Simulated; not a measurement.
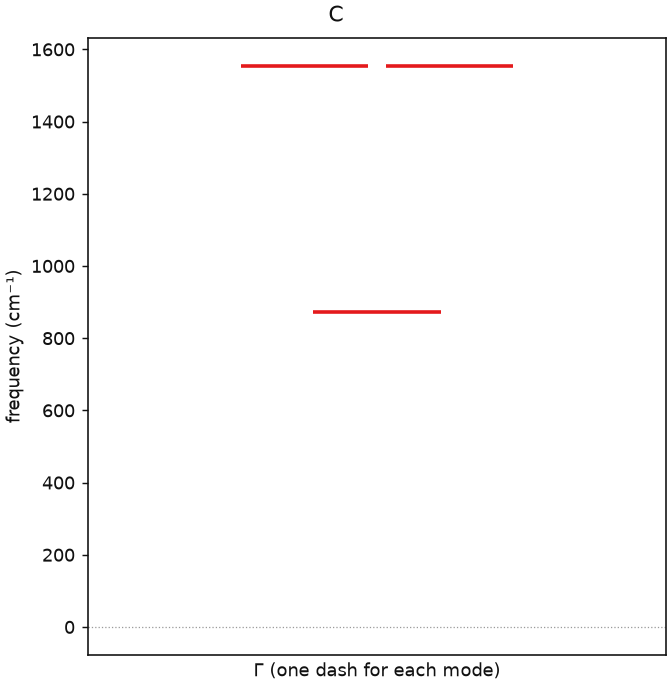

Method: harmonic phonon frequencies at the zone centre with atoms at rest in the given cell, without the long-range term of polar modes, the three translations left out, imaginary frequencies are negative; plane waves with PAW datasets, Γ-centred k mesh. Level: PBE, no spin polarisation.

wave cutoff 420 eV; k mesh 24×24×12; occupations Fermi–Dirac; smearing width 0.15 eV; pressure 0 GPa; phonon method linear response.

Starting cell:
```cif
data_structure
_symmetry_space_group_name_H-M 'P 1'
_symmetry_Int_Tables_number 1
_cell_length_a 2.4665
_cell_length_b 2.4665
_cell_length_c 4.5187
_cell_angle_alpha 90.000
_cell_angle_beta 90.000
_cell_angle_gamma 120.000
_cell_volume 23.81
loop_
_atom_site_label
_atom_site_type_symbol
_atom_site_fract_x
_atom_site_fract_y
_atom_site_fract_z
_atom_site_occupancy
C1 C 0.33333 0.66667 0.50000 1
C2 C 0.66667 0.33333 0.50000 1
```

Caption: Zone-centre optical phonon frequencies (the three acoustic modes are left out) for C, space group P6/mmm (No. 191).

No frequency is imaginary, so the structure is stable to these displacements (zone-boundary modes weren't tested here). The highest mode lies at 1554.8 cm⁻¹. The optical modes lie at 872.2, 1554.8 (×2) cm⁻¹.

Keep in mind: metal sensitive to the k mesh.

The PBE phonon run behind this needed 83 s of wall time on one thread of Intel Xeon at 2.5 GHz (Skylake/Cascade Lake), with a peak memory of 0.84 GiB. Launch command: `dft run input.yaml --threads 1 --pin off --max-ram 2560MiB --backend cpu --events-out ev --progress --plain --runs-dir out`. The host was shared with other jobs. The program was a development build.
